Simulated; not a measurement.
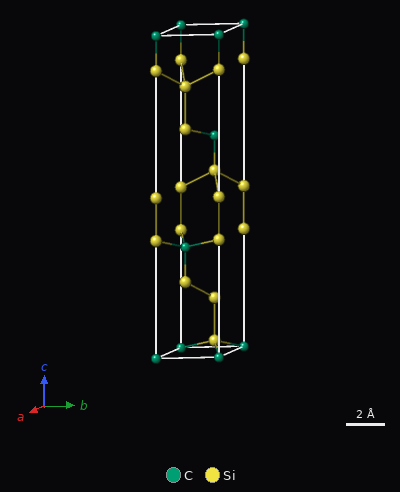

*The structure (ball-and-stick view of the cell 3 times as large as that of the calculation, set on its symmetry axes, seen slightly off an axis).*

Near neighbours in the crystal (not all of them lie inside the picture): C has 4 Si at 1.91 to 2.04 Å; Si has 4 Si at 2.23 to 2.34 Å; Si has 3 C at 2.04 Å and 1 Si at 2.34 Å; Si has 1 C at 1.91 Å and 3 Si at 2.23 Å.

Single-point calculation of Si3C

- system: Si3C (R3m, 4 atoms in the cell)
- method: DFT, PBE, plane waves, PAW, no spin polarisation

The structure was built on a prototype by a generator. The geometry comes from this level: r2SCAN. It belongs to a series of runs on one base structure; here: kpoints.mp_grid.grid = [2, 2, 2]. Figures and captions count atoms from 1; the log counts them from 0 in places.

### What the program printed
```
basis.fft_grid_basis auto: the FFT boxes are laid along the combinations [[1, 0, -1], [0, 1, -1], [0, 0, 1]] of the cell's own vectors, 3.397, 3.397 and 6.190 Å long. The dense box has 24×24×45 points. Along the cell's own vectors, as sized, it would have 45×45×45, 3.52 times as many. Of the 6 symmetry operations that the crystal satisfies within crystal.symmetry.tolerance (time reversal apart; of a slab, those that keep its plane) the dense box along the cell's own vectors carries 6, and the one as laid loses 4 of those. basis.fft_grid_basis: typed keeps the cell's own vectors: state it where this run's energies or levels are differenced outside the engine with another run's, or held beside a run that keeps those vectors.
scf.n_extra_bands = 5 over 8 filled bands (N_el = 16.0): the run solves 13 bands
Engine: dft, aarch64-unknown-linux-gnu
Pseudopotentials: kind: paw
Pseudopotential: C, paw, valence charge 4, recommended cutoff 420 eV (normal), C.paw
Pseudopotential: Si, paw, valence charge 4, recommended cutoff 420 eV (normal), Si.paw
Functional definition: PBE
  parameter kappa = 0.804
  parameter beta = 0.06672455060314922
  exchange = pbe_x(kappa = kappa, mu = beta*pi^2/3)
  correlation = pbe_c(beta = beta)
Crystal: 4 atoms, lattice volume = 58.679 Å³
Basis set: ecut = 420 eV, 1147 PW (Γ), FFT grids on a1−a3, a2−a3, a3, exchange–correlation on 48×48×90 points (8 copies of the dense FFT grid, shifted against one another)
Bands: 13, of which v1, the nominal top of the filled ones, is band 8 counted from 1 (7 counted from 0)
Symmetry: 6 space group operations
Space group: R3m (ITA 160), of the structure as read, at distance tolerance 3.9e-5 Å
k-points: 4 of 8
Non-local potential: C, projectors of the file, l = 0: 2, l = 1: 2, l = 2: 1
Non-local potential: Si, projectors of the file, l = 0: 2, l = 1: 2, l = 2: 2
PAW form: soft (Blöchl's): semilocal exchange-correlation on the pseudo side does not see the compensation charge
PAW one-centre angular grid: C, 110 points (default); XC on 64 Gauss nodes
PAW one-centre angular grid: Si, 110 points (default); XC on 64 Gauss nodes
Initial density: superposition of atomic densities (neutral atoms: chi_scale 0, normalization atom), corrected by the library's trained network
Initial wavefunctions: pseudopotential atomic-orbital guess
Functional: x = pbe(κ = 0.804, μ = 0.2195149727645171), c = pbe(β = 0.06672455060314922)
SCF iter   1: F=—  HF=-2154.808338 eV  |F-HF|=—  |Δ(HF+E_count)|=         —  Δρ=2.58e-2  dr2=1.67e0  ethr=1.77e-3  ⟨swp⟩=7.8  Hψ=385  notcnv=0
preconditioner: auto → none  [insulator: Δε(μ)=0.253 eV  Ē_g=9.087 eV  σ=0.020 eV  W_gap=1.00  n_scr=10 (ndim 8)  ℏωp=19.4 eV  f_vac=0.000  D(μ)=0.06/eV (n_scr^D=0)  ε∞_Penn≈5.6]
SCF iter   2: F=—  HF=-2155.267427 eV  |F-HF|=—  |Δ(HF+E_count)|=   4.59e-1  Δρ=4.43e-2  dr2=4.54e0  ethr=1.77e-3  ⟨swp⟩=4.2  Hψ=163  notcnv=0  defer=1  recentre
SCF iter   3: F=—  HF=-2154.551745 eV  |F-HF|=—  |Δ(HF+E_count)|=   7.16e-1  Δρ=8.19e-3  dr2=4.61e-2  ethr=1.77e-3  ⟨swp⟩=3.2  Hψ=133  notcnv=0  defer=3
SCF iter   4: F=—  HF=-2154.549969 eV  |F-HF|=—  |Δ(HF+E_count)|=   1.78e-3  Δρ=3.07e-3  dr2=2.77e-2  ethr=2.88e-4  ⟨swp⟩=3.5  Hψ=110  notcnv=0  defer=3
SCF iter   5: F=—  HF=-2154.544271 eV  |F-HF|=—  |Δ(HF+E_count)|=   5.70e-3  Δρ=1.60e-3  dr2=2.80e-3  ethr=1.73e-4  ⟨swp⟩=2.5  Hψ=88  notcnv=0  defer=3
SCF iter   6: F=—  HF=-2154.543723 eV  |F-HF|=—  |Δ(HF+E_count)|=   5.48e-4  Δρ=7.10e-4  dr2=6.10e-4  ethr=1.75e-5  ⟨swp⟩=2.5  Hψ=71  notcnv=0  defer=3
SCF iter   7: F=—  HF=-2154.543595 eV  |F-HF|=—  |Δ(HF+E_count)|=   1.27e-4  Δρ=1.62e-4  dr2=2.62e-5  ethr=3.81e-6  ⟨swp⟩=2.2  Hψ=67  notcnv=0  defer=3
SCF iter   8: F=—  HF=-2154.543604 eV  |F-HF|=—  |Δ(HF+E_count)|=   9.41e-6  Δρ=7.24e-5  dr2=4.14e-6  ethr=1.64e-7  ⟨swp⟩=1.8  Hψ=71  notcnv=0  defer=3
SCF iter   9: F=—  HF=-2154.543604 eV  |F-HF|=—  |Δ(HF+E_count)|=   6.07e-7  Δρ=1.76e-5  dr2=3.18e-7  ethr=2.59e-8  ⟨swp⟩=2.0  Hψ=65  notcnv=0  defer=3
SCF iter  10: F=-2154.543604 eV  HF=-2154.543604 eV  |F-HF|=3.05e-9  |Δ(HF+E_count)|=   4.99e-8  Δρ=1.73e-6  dr2=3.76e-9  ethr=6.25e-10  ⟨swp⟩=8.5  Hψ=286  notcnv=0
SCF 1 converged in 10 iterations: F = -2154.543604 eV  dr2 = 3.76e-9
  greatest PAW one-centre occupation: 0.637 electrons in one spin orbital (limit 2), on the Si atom at site 1 (counted from 0), in its partial waves of l = 0
```

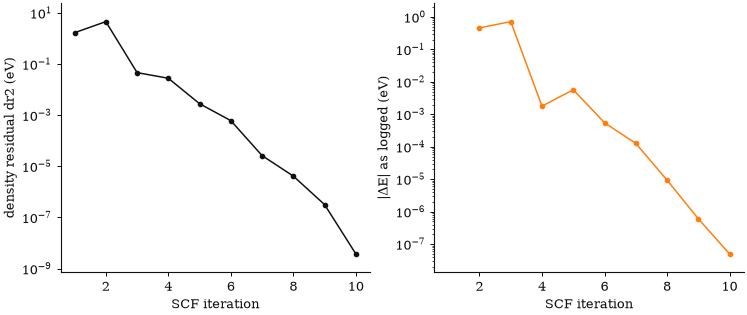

*Convergence of the self-consistent field: density residual dr2 and size of the energy change against the SCF iteration.*

The residual comes down, with one marked jump up, by a factor of about 2.5, at step 2.

```
SCF converged after 10 iterations
Free energy (F): -2154.543604 eV
Harris-Foulkes:  -2154.543604 eV  (|F-HF|=3.05e-9)
Internal energy: -2154.536671 eV  (E = F + TS)
E sigma→0 (E₀):  -2154.540138 eV
Entropy (-TS):   -0.006932 eV (-1.733 meV/atom)
Fermi energy:    8.645534 eV
--- Per-component energies (eV) ---
  E_band       = 38.975206
  E_kinetic    = 215.723151
  E_local      = -175.075064  (includes V_loc(G=0)·N_el)
  E_nonlocal   = 102.456788
  E_hartree    = 55.437293
  E_xc         = -214.348355
  E_vxc        = -200.984323  (∫ρ·V_xc dr)
  E_paw        = -1637.595253  (= ΣΔE_a)
  E_vpaw       = -14.019533  (= ΣTr[D̂ρ^β])
  E_aug_tail   = 0.000023  (compensation charges beyond the density's cutoff)
  E_ewald      = -501.135255
  E_smearing   = -0.006932  (= −TS)
  E_closure    = 0.000000  (closes the sum)
  Σ components = -2154.543604   (vs F -2154.543604, Δ=0.00e0)
--- Forces (eV/Å), atoms counted from 1 ---
  atom   1  C      0.00000000     0.00000000    -0.05306187
  atom   2  Si    -0.00000000     0.00000000    -2.67006827
  atom   3  Si     0.00000000    -0.00000000    -0.15292275
  atom   4  Si     0.00000000     0.00000000     2.87604793
  max |Σ_I F_I| component: 4.96e-6 eV/Å
--- Stress (GPa, compression-positive) ---
        1.825020       0.000000       0.000000
        0.000000       1.825020       0.000000
        0.000000       0.000000       3.137676
  P = ⅓ Tr σ = 2.2626 GPa (22.626 kbar)
--- Band table (eV) ---
  k-point 0: bands = ["-6.0442", "-3.2306", "-0.0423", "6.3214", "6.3214", "7.4138", "8.8808", "8.8808", "9.1462", "11.5221", "12.0693", "12.0693", "12.8085"]
  k-point 1: bands = ["-3.5028", "-1.5891", "0.4217", "1.3247", "3.6709", "4.2148", "4.9363", "6.4677", "9.5670", "10.5210", "11.4736", "13.8214", "14.0975"]
  k-point 2: bands = ["-3.5164", "-0.8613", "-0.1555", "0.1416", "4.4005", "4.7173", "6.5201", "6.9970", "8.2789", "9.3734", "10.4477", "12.1960", "12.5548"]
  k-point 3: bands = ["-5.6278", "-4.3743", "2.7318", "3.6810", "6.3528", "6.3528", "8.6455", "8.6455", "10.3471", "11.4132", "12.3541", "12.3541", "13.5911"]
```

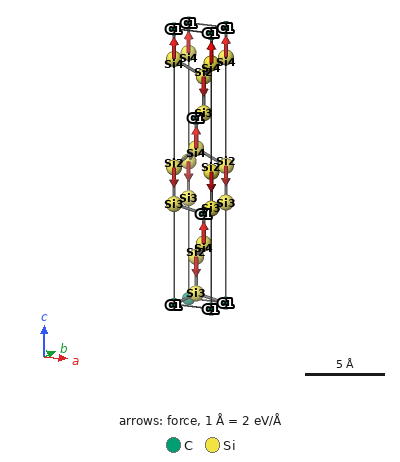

*Forces on the atoms as red arrows (ball-and-stick view of the cell 3 times as large as that of the calculation, set on its symmetry axes, seen slightly off an axis; atoms are numbered from 1 in the order of the input); the smallest are left out.*

The largest act on Si4 (2.88 eV/Å); Si2 (2.67 eV/Å). 

This output came from the following input.

### Input file
```yaml
crystal:
  lattice:
    - [1.6986113246, 0.9806937055, 5.8709154094]
    - [-1.6986113246, 0.9806937055, 5.8709154094]
    - [0.0, -1.961387411, 5.8709154094]
  atoms:
    - { symbol: C, position: [0.9989692349, -0.0010307651, -0.0010307651] }
    - { symbol: Si, position: [0.4966196746, 0.4966196746, 0.4966196746] }
    - { symbol: Si, position: [0.3638779033, 0.3638779033, 0.3638779033] }
    - { symbol: Si, position: [0.8905331871, 0.8905331871, 0.8905331871] }
kpoints:
  mp_grid: { grid: [2, 2, 2] }
hamiltonian:
  xc: pbe
scf:
  occupations: { method: fermi_dirac, width: 0.02 }
  n_extra_bands: 5
output:
  forces: true
  stress: true
  eigenvalues: true
```

Run as:
```bash
dft run input.yaml --threads 4 --pin off --max-ram 3686MiB --backend cpu --events-out ev --progress --plain --runs-dir out
```

### Summary

```json
{"quantity": "outcome", "value": "converged"}
{"quantity": "space group (tolerance 0.01 Å)", "value": "R3m (160)"}
{"quantity": "electrons treated", "value": "16"}
{"quantity": "free energy", "value": "−2154.5436 eV"}
{"quantity": "Fermi energy", "value": "8.646 eV"}
{"quantity": "band gap", "value": "none (metallic)"}
{"quantity": "pressure", "value": "2.26 GPa"}
{"quantity": "largest force (length of the vector)", "value": "2.876 eV/Å"}
{"quantity": "hardware", "value": "4 threads of Arm Neoverse N1, 16 GiB of memory available, shared host"}
{"quantity": "peak memory", "value": "0.27 GiB"}
```

### Remarks

Settings noted for this run: kpoints.mp_grid.grid = [2, 2, 2]. The k-point mesh may be coarse for a cell of this size, so the results may not be converged.

Time and hardware: the run behind this (4 atoms in its input) needed 0.46 s of wall time on 4 threads of Arm Neoverse N1. The machine was shared with other jobs. The program was a development build.
